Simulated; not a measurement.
## C: a changed input and its effect

System: C (Immm, 1 atom in the cell).
Method of run A: DFT PBE, scalar-relativistic, plane waves, PAW, spin-polarised.

The structure was made by a generator, so it may or may not be a known phase. Text and figures count atoms from 1; the logs count them from 0 in places.

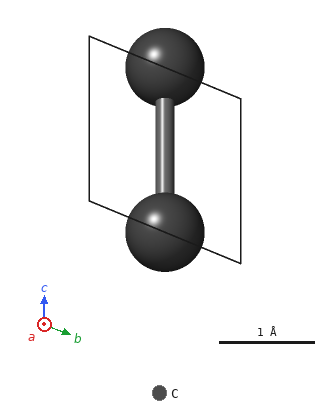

**Figure 1.** The structure (ball-and-stick view of the reduced cell, along the a axis; atoms are numbered from 1 in the order of the input). An atom can appear more than once, as a periodic image. Near neighbours in the periodic cell (some may lie outside the picture): C has 12 C at 1.93 to 2.04 Å.

**Input file, run A**
```yaml
crystal:
  lattice:
    - [-1.01269405, 1.02112531, 1.2929067]
    - [1.01269405, -1.02112531, 1.2929067]
    - [1.01269405, 1.02112531, -1.2929067]
  atoms:
    - { symbol: C, position: [0.0, 0.5, 0.5], spin: 1.0 }
basis:
  ecutwfc: 420
kpoints:
  mp_grid: { grid: [12, 12, 12] }
hamiltonian:
  xc: pbe
scf:
  occupations: { method: gaussian, width: 0.1 }
  lower_state_search: "off"
output:
  forces: true
  stress: true
  eigenvalues: true
  populations: true
magnetization:
  spin_polarized: true
```

Command:
```bash
dft run input.yaml --threads 1 --pin off --max-ram 2560MiB --backend cpu --events-out ev --progress --plain --runs-dir out
```

Hardware: 1 thread of Intel Xeon @ 2.50GHz (Skylake/Cascade Lake), 189 GiB of memory available, shared host.

**Output, shortened to warnings, some set-up lines, iterations and results (run A)**
```
WARN: the starting moments were not kept: the SCF closed with an absolute magnetisation of 3.8e-7 μB, where they sum to 1 μB in size (1 site). That is at most 0.1 of that sum. Measured as dr2_m measures the in/out step, that magnetisation stands 1.2e-13 eV from none, at or under the dr2_threshold of 1.0e-7 eV: it is no larger than a step whose dr2_m would equal this threshold. The system may hold …
Basis set: ecut = 420 eV, 105 PW (Γ), exchange–correlation on 30×30×30 points (8 copies of the dense FFT grid, shifted against one another)
Symmetry: 8 space group operations
k-points: 280 of 1728
Initial density: superposition of atomic densities (chi_scale 0.1, normalization cell)
[...]
SCF iter   1: F=—  HF=-245.745894 eV  |F-HF|=—  |Δ(HF+E_count)|=         —  Δρ=7.46e-2 (↑7.25e-2 ↓7.46e-2)  dr2=1.34e-2  dr2_m=2.57e-1  M=0.266 μB ∫|m|=0.266 μB  β_m=0.30  …
SCF iter   2: F=—  HF=-245.874063 eV  |F-HF|=—  |Δ(HF+E_count)|=   1.28e-1  Δρ=5.87e-2 (↑5.75e-2 ↓5.87e-2)  dr2=6.32e-3  dr2_m=1.62e-1  M=0.205 μB ∫|m|=0.205 μB  β_m=0.30  …
SCF iter   3: F=—  HF=-245.955503 eV  |F-HF|=—  |Δ(HF+E_count)|=   8.14e-2  Δρ=4.58e-2 (↑4.58e-2 ↓4.58e-2)  dr2=2.61e-5  dr2_m=1.03e-1  M=0.152 μB ∫|m|=0.152 μB  β_m=0.30  …
SCF iter   4: F=—  HF=-246.001921 eV  |F-HF|=—  |Δ(HF+E_count)|=   4.64e-2  Δρ=3.61e-2 (↑3.61e-2 ↓3.61e-2)  dr2=1.09e-5  dr2_m=6.39e-2  M=0.115 μB ∫|m|=0.115 μB  β_m=0.30  …
SCF iter   5: F=—  HF=-246.030093 eV  |F-HF|=—  |Δ(HF+E_count)|=   2.82e-2  Δρ=2.85e-2 (↑2.85e-2 ↓2.85e-2)  dr2=7.64e-6  dr2_m=3.99e-2  M=0.086 μB ∫|m|=0.086 μB  β_m=0.30  …
[... 5 lines ...]
SCF iter  11: F=-246.072182 eV  HF=-246.072182 eV  |F-HF|=2.62e-8  |Δ(HF+E_count)|=   4.82e-6  Δρ=2.76e-5 (↑2.76e-5 ↓2.26e-5)  dr2=2.31e-9  dr2_m=2.99e-8  M=-0.000 μB …
SCF iter  12: F=-246.072182 eV  HF=-246.072182 eV  |F-HF|=7.86e-10  |Δ(HF+E_count)|=   3.56e-8  Δρ=3.99e-6 (↑3.90e-6 ↓3.99e-6)  dr2=1.86e-11  dr2_m=7.54e-10  M=-0.000 μB …
SCF iter  13: F=-246.072182 eV  HF=-246.072182 eV  |F-HF|=2.26e-11  |Δ(HF+E_count)|=   1.05e-9  Δρ=7.94e-7 (↑6.70e-7 ↓7.94e-7)  dr2=1.25e-12  dr2_m=2.59e-11  M=0.000 μB …
SCF iter  14: F=-246.072182 eV  HF=-246.072182 eV  |F-HF|=4.26e-13  |Δ(HF+E_count)|=  3.31e-11  Δρ=1.09e-7 (↑1.09e-7 ↓8.76e-8)  dr2=5.70e-14  dr2_m=4.51e-13  M=0.000 μB …
SCF 1 converged in 14 iterations: F = -246.072182 eV  dr2 = 5.70e-14
SCF converged after 14 iterations
Magnetization: 0.0000 μB (2.0000 up, 2.0000 down)
Absolute magnetization: 0.0000 μB (∫|ρ↑−ρ↓|)
Spin contamination: 0.0000 ħ² per cell (⟨S²⟩ above its minimum at these occupations)
Per-site moments (μB) at R_I (Å): [(3.110763169546112e-7, 0.7977214491902385)]
Free energy (F): -246.072182 eV
Harris-Foulkes:  -246.072182 eV  (|F-HF|=4.26e-13)
Internal energy: -246.070434 eV  (E = F + TS)
E sigma→0 (E₀):  -246.071308 eV
Entropy (-TS):   -0.001749 eV (-1.749 meV/atom)
Fermi energy:    16.138034 eV
--- Per-component energies (eV) ---
  E_band       = 28.849022
  E_kinetic    = 85.927325
  E_local      = -27.681437  (includes V_loc(G=0)·N_el)
  E_nonlocal   = 28.708846
  E_hartree    = 3.383300
  E_xc         = -48.470980
  E_vxc        = -60.175008  (∫ρ·V_xc dr)
  E_paw        = -97.690889  (= ΣΔE_a)
  E_vpaw       = -4.697307  (= ΣTr[D̂ρ^β])
  E_aug_tail   = 0.000002  (compensation charges beyond the density's cutoff)
  E_ewald      = -190.246601
  E_smearing   = -0.001749  (= −TS)
  E_closure    = -0.000000  (closes the sum)
  Σ components = -246.072182   (vs F -246.072182, Δ=0.00e0)
--- Forces (eV/Å), atoms counted from 1 ---
  atom   1  C      0.00000000     0.00000000     0.00000000
  max |Σ_I F_I| component: 0.00e0 eV/Å
--- Stress (GPa, compression-positive) ---
      101.339993       0.000000       0.000000
        0.000000     106.538191       0.000000
        0.000000       0.000000      23.180320
  P = ⅓ Tr σ = 77.0195 GPa (770.195 kbar)
--- Löwdin populations: 1 site ---
  site symbol       q [e]    m [muB]
     0      C      3.9680     0.0000
  spilling = 0.007991 (of n_electrons = 4.000000)
```

For run B the input was changed thus:
```diff
-    - { symbol: C, position: [0.0, 0.5, 0.5], spin: 1.0 }
+    - { symbol: C, position: [0.0, 0.5, 0.5] }
-  populations: true
-magnetization:
-  spin_polarized: true
```

Predict how the results change.

The energy is the same within 0.01 meV per atom. The SCF takes 6 iterations against 14. On the same kind of shared host run B took about 0.21 times as long. The two runs start from different initial densities, which also moves the count.

**Output, shortened to warnings, some set-up lines, iterations and results (run B)**
```
Basis set: ecut = 420 eV, 105 PW (Γ), exchange–correlation on 30×30×30 points (8 copies of the dense FFT grid, shifted against one another)
Symmetry: 8 space group operations
k-points: 280 of 1728
Initial density: superposition of atomic densities (neutral atoms: chi_scale 0, normalization atom), corrected by the library's trained network
[...]
SCF iter   1: F=—  HF=-246.071928 eV  |F-HF|=—  |Δ(HF+E_count)|=         —  Δρ=5.37e-3  dr2=5.61e-4  ethr=1.77e-3  ⟨swp⟩=4.8  Hψ=12926  notcnv=0
SCF iter   2: F=—  HF=-246.072086 eV  |F-HF|=—  |Δ(HF+E_count)|=   1.57e-4  Δρ=2.45e-3  dr2=1.03e-4  ethr=1.40e-5  ⟨swp⟩=1.1  Hψ=3944  notcnv=0
SCF iter   3: F=—  HF=-246.072181 eV  |F-HF|=—  |Δ(HF+E_count)|=   9.56e-5  Δρ=1.94e-4  dr2=6.44e-7  ethr=2.59e-6  ⟨swp⟩=2.0  Hψ=2154  notcnv=0
SCF iter   4: F=—  HF=-246.072182 eV  |F-HF|=—  |Δ(HF+E_count)|=   9.74e-7  Δρ=4.56e-5  dr2=6.06e-8  ethr=1.61e-8  ⟨swp⟩=2.3  Hψ=2146  notcnv=0
SCF iter   5: F=-246.072182 eV  HF=-246.072182 eV  |F-HF|=5.89e-10  |Δ(HF+E_count)|=   1.76e-8  Δρ=8.79e-6  dr2=2.21e-9  ethr=1.51e-9  ⟨swp⟩=1.8  Hψ=2012  notcnv=0
SCF iter   6: F=-246.072182 eV  HF=-246.072182 eV  |F-HF|=8.53e-13  |Δ(HF+E_count)|=  4.29e-10  Δρ=4.55e-7  dr2=5.92e-12  ethr=5.53e-11  ⟨swp⟩=1.6  Hψ=5443  notcnv=0
SCF 1 converged in 6 iterations: F = -246.072182 eV  dr2 = 5.92e-12
SCF converged after 6 iterations
Free energy (F): -246.072182 eV
Harris-Foulkes:  -246.072182 eV  (|F-HF|=8.53e-13)
Internal energy: -246.070434 eV  (E = F + TS)
E sigma→0 (E₀):  -246.071308 eV
Entropy (-TS):   -0.001749 eV (-1.749 meV/atom)
Fermi energy:    16.138036 eV
--- Per-component energies (eV) ---
  E_band       = 28.849027
  E_kinetic    = 85.927323
  E_local      = -27.681431  (includes V_loc(G=0)·N_el)
  E_nonlocal   = 28.708843
  E_hartree    = 3.383299
  E_xc         = -48.470980
  E_vxc        = -60.175008  (∫ρ·V_xc dr)
  E_paw        = -97.690888  (= ΣΔE_a)
  E_vpaw       = -4.697305  (= ΣTr[D̂ρ^β])
  E_aug_tail   = 0.000002  (compensation charges beyond the density's cutoff)
  E_ewald      = -190.246601
  E_smearing   = -0.001749  (= −TS)
  E_closure    = 0.000000  (closes the sum)
  Σ components = -246.072182   (vs F -246.072182, Δ=0.00e0)
--- Forces (eV/Å), atoms counted from 1 ---
  atom   1  C      0.00000000     0.00000000     0.00000000
  max |Σ_I F_I| component: 9.86e-32 eV/Å
--- Stress (GPa, compression-positive) ---
      101.340005       0.000000       0.000000
        0.000000     106.538206       0.000000
        0.000000       0.000000      23.180336
  P = ⅓ Tr σ = 77.0195 GPa (770.195 kbar)
```

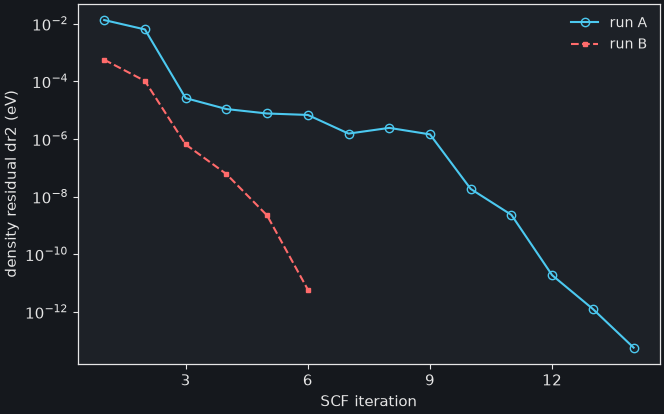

**Figure 2.** Convergence of the two runs: density residual dr2 against the SCF iteration. Run A takes 14 iterations in all, and run B takes 6.

**The two runs side by side**

| quantity | run A | run B |
| --- | --- | --- |
| outcome | converged | converged |
| free energy per atom (eV) | −246.0722 | −246.0722 |
| energy per atom, smearing taken to zero (eV) | −246.0713 | −246.0713 |
| gap on the mesh (eV) | 0.00 | 0.00 |
| net moment of the cell (μB) | 0.00 | – |
| absolute moment of the cell (μB) | 0.00 | – |
| pressure (GPa) | 77.02 | 77.02 |
| largest force (eV/Å) | 0.000 | 0.000 |
| SCF iterations | 14 | 6 |
| irreducible k-points | 280 | 280 |
| plane waves at Γ | 105 | 105 |
| wall time (shared host) | 11 s | 2.4 s |

For run A: Warnings: starting moments were lost or changed.
